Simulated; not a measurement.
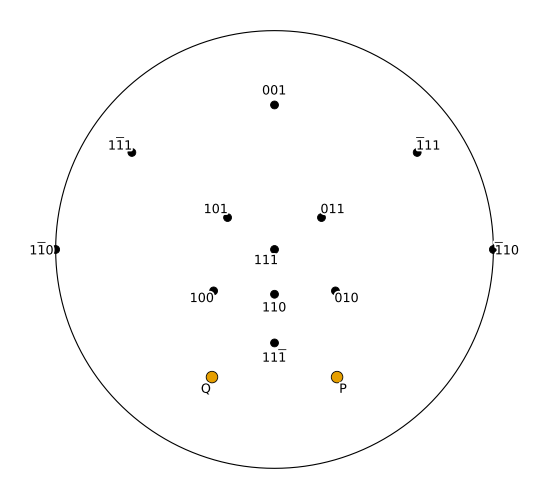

Crystal: BaTe, the end point of a relaxation with DFT, PBEsol, plane waves, PAW. Stereographic projection of plane normals (upper hemisphere) centred on (1 1 1). Geometry calculated from the standardised cell; symmetry tolerance 0.002 Å.

a = 5.879 Å, b = 5.879 Å, c = 6.884 Å, α = 90.00°, β = 90.00°, γ = 120.00°.

Q: Index the poles marked P, Q.

A: P is (0 1 −1), in four indices (0 1 −1 −1), 66.0° from the centre; Q is (1 0 −1), in four indices (1 0 −1 −1), 66.0° from the centre.

Q: What is the angle between the normals of (1 0 −1) and (1 −1 1), and what are their d_hkl = 1/|g|?

A: 91.7°; d = 4.094 Å and 4.094 Å.

The PBEsol relaxation behind this (4 atoms in its input) took 52 s of wall time on 2 threads of AMD EPYC 7R13 (Zen 3), with a peak memory of 0.71 GiB. The host was shared, and the program was a development build.
